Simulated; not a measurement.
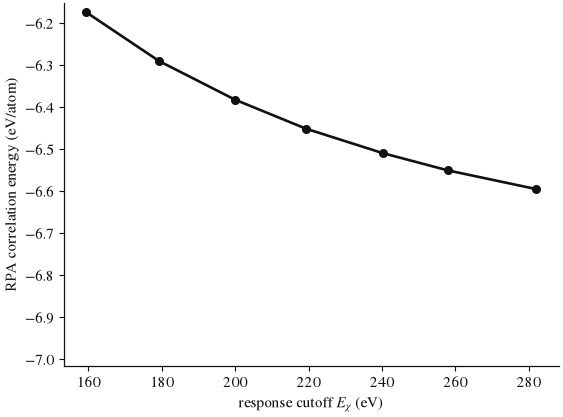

RPA correlation energy at response cutoffs from 159 to 282 eV.
System: C (Fd-3m, 2 atoms in the cell).
Method: unnamed-code-dev, RPA correlation and exact exchange on PBE orbitals, JTH PAW set; cutoff 700 eV, 73 empty bands, 4×4×4 k-mesh.

What is the value at infinite cutoff, and how much is still missing at the largest one?

About −6.91 eV per atom by a fit through all points (−6.91 from the last two alone), at the number of bands used. The largest cutoff gives −6.60, so about 310 meV per atom (4.5 %) is still missing. The error falls as the cutoff to the power −3/2.
